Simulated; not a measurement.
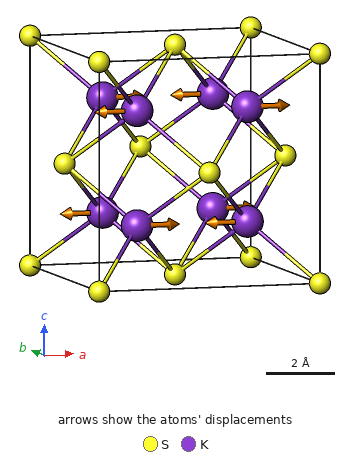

The lowest optical mode of crystalline K$_{2}$S (a generated structure) at a fixed volume, space group Fm-3m (No. 225), at the zone centre. Displacements are drawn as orange arrows; their common scale and sign are arbitrary. A ball-and-stick model of the conventional cell (4 times the calculation's cell), seen slightly off an axis. Lengths and directions refer to the drawn axes.

The calculation used an electronic-structure code, DFT LDA, scalar-relativistic, plane waves, PAW.

The input:
```yaml
crystal:
  lattice:
    - [0.0, 3.435, 3.435]
    - [3.435, 0.0, 3.435]
    - [3.435, 3.435, 0.0]
  atoms:
    - { symbol: S, position: [0.0, 0.0, 0.0] }
    - { symbol: K, position: [0.25, 0.25, 0.25] }
    - { symbol: K, position: [0.75, 0.75, 0.75] }
basis:
  ecutwfc: 420
kpoints:
  mp_grid: { grid: [8, 8, 8] }
hamiltonian:
  xc: lda
scf:
  occupations: { method: fixed }
output:
  eigenvalues: true
phonons:
  method: dfpt
  dielectric: true
  rigid_motions: translations
  eigenvectors: true
```

Launched with:
```bash
dft run input.yaml --threads 1 --pin off --max-ram 1228MiB --backend cpu --events-out ev --progress --plain --runs-dir out
```

Frequencies are those without the non-analytic (LO–TO) term.

Q: Is this crystal at a minimum with respect to the drawn distortion?

A: Yes: this softest mode has a real frequency, and so have all others here. That speaks for this wave vector alone: the rest of the zone isn't judged here. This is the T₂g mode (triply degenerate; one member of the set is drawn) at 159 cm⁻¹, the lowest optical level, Raman-active by symmetry. The S atoms stay at rest; atoms of one kind move against one another, with no net shift of their sublattice.

Cost: the LDA phonon run behind this took 1.9 min on one thread (processor not recorded). The program was a development build.
